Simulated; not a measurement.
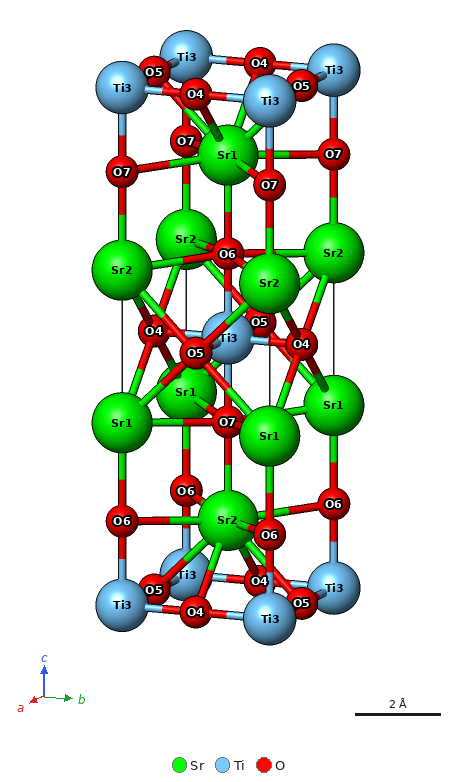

Figure 1. The input geometry of run A (ball-and-stick view of the cell 2 times as large as that of the calculation, set on its symmetry axes, seen slightly off an axis; atoms are numbered from 1 in the order of the input).

**Mending a single-point calculation on Sr2TiO4**

System: Sr2TiO4 (I4/mmm, 7 atoms in the cell, total charge +6).
Method of run A: DFT, r2SCAN, plane waves, PAW, Ueff = 4.33 eV on Ti d, no spin polarisation.

The structure is a generated one, with these elements put on the sites of a known structure type; it need not be a known phase. Some settings of this run were made unusual or wrong on purpose. Text and figures count atoms from 1; the logs count them from 0 in places.

**The input, run A**
```yaml
crystal:
  lattice:
    - [0.0, 3.824848, 0.0]
    - [3.824848, 0.0, 0.0]
    - [1.912424, 1.912424, -6.294014]
  atoms:
    - { symbol: Sr, position: [0.3526, 0.3526, 0.2948] }
    - { symbol: Sr, position: [0.6474, 0.6474, 0.7052] }
    - { symbol: Ti, position: [0.0, 0.0, 0.0] }
    - { symbol: O, position: [0.5, 0.0, 0.0] }
    - { symbol: O, position: [0.0, 0.5, 0.0] }
    - { symbol: O, position: [0.1625, 0.1625, 0.675] }
    - { symbol: O, position: [0.8375, 0.8375, 0.325] }
  symmetry: { tolerance: 0.0003 }
kpoints:
  mp_grid: { grid: [5, 5, 5], shift: [0, 0, 0] }
magnetization:
  spin_polarized: false
scf:
  occupations: { method: fermi_dirac }
  max_iter: 80
hamiltonian:
  pseudopotentials: { kind: paw }
  xc: r2scan
  hubbard:
    projectors: all-electron-ortho-atomic
    sites: [{ species: Ti, l: d, u_eff: 4.33 }]
basis:
  ecutwfc: 500
output:
  forces: true
  stress: true
  eigenvalues: true
total_charge: 6
```

Launched with:
```bash
dft run input.yaml --threads 1 --pin off --max-ram 2560MiB --backend cpu --events-out ev --progress --plain --runs-dir out
```

Hardware: 1 thread of Intel Xeon (Sapphire Rapids), 128 GiB of memory available, shared host.

**Output, shortened to warnings, some set-up lines, iterations and results (run A)**
```
Basis set: ecut = 500 eV, 2307 PW (Γ), exchange–correlation on 120×120×200 points (64 copies of the dense FFT grid, shifted against one another)
Symmetry: 16 space group operations
k-points: 18 of 125
Initial density: superposition of atomic densities (chi_scale 0.1, normalization cell, long waves of neutral atoms scaled as one to the charged cell's electrons under a Hubbard term (reshape's long-wave potential 0.14 eV rms, …
[...]
SCF iter   1: F=—  HF=-11973.702032 eV  |F-HF|=—  |Δ(HF+E_count)|=         —  Δρ=5.24e-1  dr2=4.71e2  dr2_τ=1.36e1  ethr=3.10e-3  ⟨swp⟩=7.4  Hψ=2715  notcnv=0
SCF iter   2: F=—  HF=-11977.988578 eV  |F-HF|=—  |Δ(HF+E_count)|=    4.29e0  Δρ=4.72e-1  dr2=2.19e2  dr2_τ=3.62e1  ethr=3.10e-3  ⟨swp⟩=9.2  Hψ=2670  notcnv=0  defer=2
SCF iter   3: F=—  HF=-11944.052156 eV  |F-HF|=—  |Δ(HF+E_count)|=    3.39e1  Δρ=1.41e-1  dr2=1.85e1  dr2_τ=1.67e0  ethr=3.10e-3  ⟨swp⟩=5.2  Hψ=1794  notcnv=0
SCF iter   4: F=—  HF=-11943.588278 eV  |F-HF|=—  |Δ(HF+E_count)|=   4.64e-1  Δρ=2.01e-1  dr2=5.02e1  dr2_τ=3.15e0  ethr=3.10e-3  ⟨swp⟩=3.9  Hψ=1415  notcnv=0  recentre
SCF iter   5: F=—  HF=-11945.371805 eV  |F-HF|=—  |Δ(HF+E_count)|=    1.78e0  Δρ=1.72e-1  dr2=4.73e1  dr2_τ=2.07e0  ethr=3.10e-3  ⟨swp⟩=3.9  Hψ=1389  notcnv=0
[... 10 lines ...]
SCF iter  16: F=—  HF=-11941.566457 eV  |F-HF|=—  |Δ(HF+E_count)|=   3.14e-6  Δρ=4.13e-5  dr2=2.86e-6  dr2_τ=9.22e-8  ethr=8.98e-8  ⟨swp⟩=1.0  Hψ=576  notcnv=0
SCF iter  17: F=—  HF=-11941.566457 eV  |F-HF|=—  |Δ(HF+E_count)|=   9.67e-8  Δρ=1.00e-5  dr2=1.33e-7  dr2_τ=5.22e-9  ethr=5.72e-9  ⟨swp⟩=1.3  Hψ=591  notcnv=0
SCF iter  18: F=—  HF=-11941.566457 eV  |F-HF|=—  |Δ(HF+E_count)|=   2.90e-8  Δρ=9.55e-6  dr2=1.36e-7  dr2_τ=7.19e-9  ethr=2.00e-10  ⟨swp⟩=5.5  Hψ=2477  notcnv=0
SCF iter  19: F=-11941.566457 eV  HF=-11941.566457 eV  |F-HF|=3.87e-10  |Δ(HF+E_count)|=   1.87e-9  Δρ=8.38e-7  dr2=6.69e-10  dr2_τ=9.32e-11  ethr=2.00e-10  ⟨swp⟩=2.6  …
SCF 1 converged in 19 iterations: F = -11941.566457 eV  dr2 = 6.69e-10
SCF converged after 19 iterations
Free energy (F): -11941.566457 eV
Harris-Foulkes:  -11941.566457 eV  (|F-HF|=3.87e-10)
Internal energy: -11941.169753 eV  (E = F + TS)
E sigma→0 (E₀):  -11941.368105 eV
Entropy (-TS):   -0.396705 eV (-56.672 meV/atom)
Fermi energy:    5.193605 eV
--- Per-component energies (eV) ---
  E_band       = -417.074895
  E_kinetic    = 1358.481899
  E_local      = -3508.092638  (includes V_loc(G=0)·N_el)
  E_nonlocal   = 574.147294
  E_hartree    = 1156.764522
  E_xc         = -653.980433
  E_vxc        = -827.575211  (∫ρ·V_xc dr)
  E_hubbard    = 2.817271  (on-site DFT+U / exact-exchange correction)
  E_vhub       = 2.168649  (the Hubbard potential's part of the band-sum identity)
  E_paw        = -7106.491368  (= ΣΔE_a)
  E_vpaw       = -381.981337  (= ΣTr[D̂ρ^β])
  E_aug_tail   = 0.003815  (compensation charges beyond the density's cutoff)
  E_vtau       = 52.243152  (kinetic-family band-sum trace: ∫τ·v_τ [+ j·A + Jᵃ·Aᵃ] dr)
  E_ewald      = -3764.146821
  E_core_change = -0.673294  (= ΣΔE_core)
  E_smearing   = -0.396705  (= −TS)
  E_closure    = 0.000000  (closes the sum)
  E_deformation_potential = 121.497567  (in the stress; not in F)
  Σ components = -11941.566457   (vs F -11941.566457, Δ=0.00e0)
--- Forces (eV/Å), atoms counted from 1 ---
  atom   1  Sr     0.00000000     0.00000000    -1.69011542
  atom   2  Sr     0.00000000     0.00000000     1.69011542
  atom   3  Ti    -0.00000000    -0.00000000     0.00000000
  atom   4  O      0.00000000     0.00000000     0.00000000
  atom   5  O     -0.00000000    -0.00000000     0.00000000
  atom   6  O      0.00000000    -0.00000000    -1.82176878
  atom   7  O      0.00000000     0.00000000     1.82176878
  max |Σ_I F_I| component: 7.79e-30 eV/Å
--- Stress (GPa, compression-positive) ---
       85.340893       0.000000       0.000000
        0.000000      85.340893       0.000000
        0.000000       0.000000      82.489012
  P = ⅓ Tr σ = 84.3903 GPa (843.903 kbar)
Occupation matrices written to [file]
```

**Diagnose this run and give a change of the input that cures it.**

The input was spoiled on purpose: a charge that the system can't hold (`total_charge`). The cell cannot bind or give up so many electrons; the background charge dominates. The run converged all the same; its numbers are those of the faulty input and shouldn't be used.

A run of the same system that converges differs from this input as follows (lines with − go, lines with + come):
```diff
-  max_iter: 80
-total_charge: 6
```

**Output, shortened to warnings, some set-up lines, iterations and results (run B)**
```
Basis set: ecut = 500 eV, 2307 PW (Γ), exchange–correlation on 120×120×200 points (64 copies of the dense FFT grid, shifted against one another)
Symmetry: 16 space group operations
k-points: 18 of 125
Initial density: superposition of atomic densities (chi_scale 0.1, normalization cell, long waves of neutral atoms under a Hubbard term (reshape's long-wave potential 0.14 eV rms, cloud 2.61 Å wide))
[...]
SCF iter   1: F=—  HF=-11898.649558 eV  |F-HF|=—  |Δ(HF+E_count)|=         —  Δρ=6.69e-2  dr2=5.76e0  dr2_τ=5.18e-1  ethr=3.10e-3  ⟨swp⟩=9.0  Hψ=3553  notcnv=0
SCF iter   2: F=—  HF=-11898.127206 eV  |F-HF|=—  |Δ(HF+E_count)|=   5.22e-1  Δρ=3.26e-2  dr2=9.23e-1  dr2_τ=9.63e-2  ethr=3.10e-3  ⟨swp⟩=4.3  Hψ=1511  notcnv=0  defer=27
SCF iter   3: F=—  HF=-11898.172951 eV  |F-HF|=—  |Δ(HF+E_count)|=   4.57e-2  Δρ=1.31e-2  dr2=1.34e-1  dr2_τ=1.64e-2  ethr=1.65e-3  ⟨swp⟩=3.9  Hψ=1289  notcnv=0  defer=19
SCF iter   4: F=—  HF=-11898.203176 eV  |F-HF|=—  |Δ(HF+E_count)|=   3.02e-2  Δρ=5.99e-3  dr2=2.43e-2  dr2_τ=4.43e-3  ethr=2.40e-4  ⟨swp⟩=2.7  Hψ=1243  notcnv=0  defer=9
SCF iter   5: F=—  HF=-11898.205036 eV  |F-HF|=—  |Δ(HF+E_count)|=   1.86e-3  Δρ=1.71e-3  dr2=2.46e-3  dr2_τ=2.35e-4  ethr=4.33e-5  ⟨swp⟩=2.0  Hψ=1117  notcnv=0  defer=9
SCF iter   6: F=—  HF=-11898.205295 eV  |F-HF|=—  |Δ(HF+E_count)|=   2.59e-4  Δρ=3.34e-4  dr2=1.57e-4  dr2_τ=1.30e-5  ethr=4.39e-6  ⟨swp⟩=2.7  Hψ=1155  notcnv=0  defer=9
SCF iter   7: F=—  HF=-11898.205300 eV  |F-HF|=—  |Δ(HF+E_count)|=   4.73e-6  Δρ=1.24e-4  dr2=1.32e-5  dr2_τ=1.41e-6  ethr=2.80e-7  ⟨swp⟩=2.2  Hψ=865  notcnv=0  defer=9
SCF iter   8: F=—  HF=-11898.205295 eV  |F-HF|=—  |Δ(HF+E_count)|=   4.94e-6  Δρ=1.12e-4  dr2=9.82e-6  dr2_τ=1.22e-6  ethr=2.35e-8  ⟨swp⟩=2.0  Hψ=988  notcnv=0  defer=9
SCF iter   9: F=—  HF=-11898.205293 eV  |F-HF|=—  |Δ(HF+E_count)|=   1.85e-6  Δρ=2.34e-5  dr2=4.61e-7  dr2_τ=1.49e-8  ethr=1.75e-8  ⟨swp⟩=2.0  Hψ=898  notcnv=0  defer=9
SCF iter  10: F=-11898.205293 eV  HF=-11898.205293 eV  |F-HF|=2.00e-9  |Δ(HF+E_count)|=   4.22e-8  Δρ=2.88e-6  dr2=5.15e-9  dr2_τ=2.67e-10  ethr=1.79e-10  ⟨swp⟩=10.4  Hψ=2986 …
SCF 1 converged in 10 iterations: F = -11898.205293 eV  dr2 = 5.15e-9
SCF converged after 10 iterations
Free energy (F): -11898.205293 eV
Harris-Foulkes:  -11898.205293 eV  (|F-HF|=2.00e-9)
Internal energy: -11898.205293 eV  (E = F + TS)
E sigma→0 (E₀):  -11898.205293 eV
Entropy (-TS):   -0.000000 eV (-0.000 meV/atom)
Fermi energy:    10.648999 eV
--- Per-component energies (eV) ---
  E_band       = -312.086335
  E_kinetic    = 1480.480683
  E_local      = -3611.173336  (includes V_loc(G=0)·N_el)
  E_nonlocal   = 592.389527
  E_hartree    = 1248.225335
  E_xc         = -722.485041
  E_vxc        = -923.135338  (∫ρ·V_xc dr)
  E_hubbard    = 3.537680  (on-site DFT+U / exact-exchange correction)
  E_vhub       = 2.449006  (the Hubbard potential's part of the band-sum identity)
  E_paw        = -7124.364363  (= ΣΔE_a)
  E_vpaw       = -405.032238  (= ΣTr[D̂ρ^β])
  E_aug_tail   = 0.004337  (compensation charges beyond the density's cutoff)
  E_vtau       = 55.479386  (kinetic-family band-sum trace: ∫τ·v_τ [+ j·A + Jᵃ·Aᵃ] dr)
  E_ewald      = -3764.146821
  E_core_change = -0.673294  (= ΣΔE_core)
  E_smearing   = -0.000000  (= −TS)
  E_closure    = 0.000000  (closes the sum)
  Σ components = -11898.205293   (vs F -11898.205293, Δ=0.00e0)
--- Forces (eV/Å), atoms counted from 1 ---
  atom   1  Sr     0.00000000     0.00000000    -0.00522341
  atom   2  Sr     0.00000000     0.00000000     0.00522341
  atom   3  Ti    -0.00000000     0.00000000     0.00000000
  atom   4  O      0.00000000     0.00000000     0.00000000
  atom   5  O     -0.00000000    -0.00000000     0.00000000
  atom   6  O      0.00000000     0.00000000    -0.78763139
  atom   7  O      0.00000000     0.00000000     0.78763139
  max |Σ_I F_I| component: 6.80e-30 eV/Å
--- Stress (GPa, compression-positive) ---
        6.665675       0.000000       0.000000
        0.000000       6.665675       0.000000
        0.000000       0.000000       2.150552
  P = ⅓ Tr σ = 5.1606 GPa (51.606 kbar)
Occupation matrices written to [file]
```

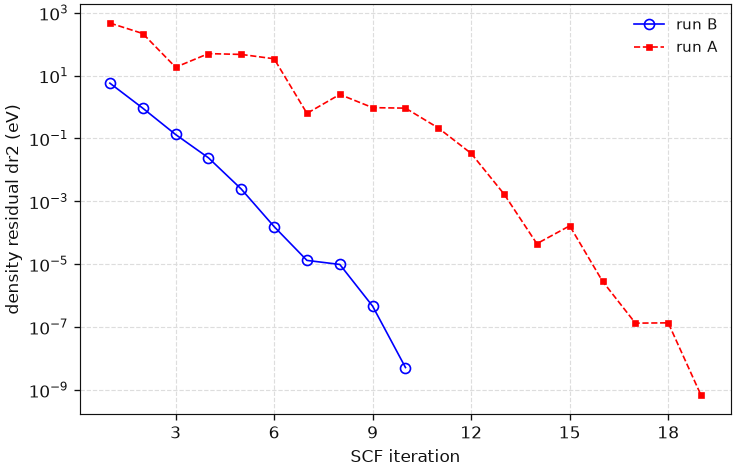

Figure 2. Convergence of the two runs: density residual dr2 against the SCF iteration. Run B takes 10 iterations in all, and run A takes 19.

**The two runs side by side**

| quantity | run A | run B |
| --- | --- | --- |
| outcome | converged | converged |
| free energy per atom (eV) | −1705.9381 | −1699.7436 |
| energy per atom, smearing taken to zero (eV) | −1705.9097 | −1699.7436 |
| pressure (GPa) | 84.39 | 5.16 |
| largest force (eV/Å) | 1.822 | 0.788 |
| SCF iterations | 19 | 10 |
| irreducible k-points | 18 | 18 |
| plane waves at Γ | 2307 | 2307 |
| wall time (shared host) | 13 s | 10 s |

The total energies belong to different systems, so their difference says nothing on which is more stable or more accurate. The pressure goes from 84.39 to 5.16 GPa. The largest force goes from 1.822 to 0.788 eV/Å. A charged cell is computed with a uniform neutralising background, so its energy and pressure depend on the cell and aren't those of a real crystal. The SCF takes 10 iterations against 19.
